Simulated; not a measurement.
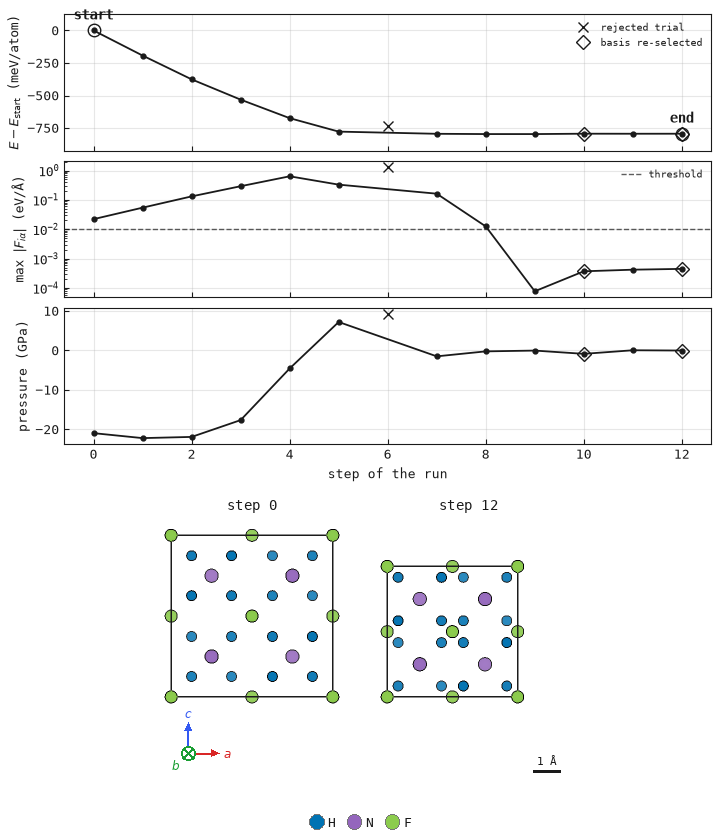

First and last geometry of a relaxation of solid H4NF (built on the Be4AlNi-216 type type), with the history of the run. The picture is a ball-and-stick view of the conventional cell (4 times the calculation's cell), seen along the b axis. Lengths and directions refer to the drawn axes.

Computed with DFT, PBEsol, plane waves, PAW. Set-up: plane-wave cutoff 420 eV; k-point mesh 6 × 6 × 6; occupations fermi dirac; smearing width 0.03 eV; no spin polarisation; cell and atoms relaxed; force threshold 0.01 eV/Å; at most 120 steps.

What do the curves and the structures tell?

Answer. It converged. After 9 accepted moves (12 points after the start) the energy has fallen by 794 meV per atom. The largest force component goes from 0.022 to 0.00045 eV/Å. Pressure: −20.96 GPa at the start and −0.02 GPa at the end. The line search rejected the trial step at point 6 of the run, counted from 0. At 2 points the geometry stayed and the basis and grid were re-selected for the new cell (energy shift of 2.9 meV per atom at most each time). The largest moves relative to the cell, 0.37 Å, are those of H atoms. F and N stay in place. Cell: a = b = c 6.216 → 5.019 Å (−19.3 %). Volume −47.4 %. The space group stays F-43m (No. 216). The run took 6.1 s on 2 threads of AMD EPYC 7R13 Processor (Zen 3), with other jobs on the host, peak memory 0.35 GiB.
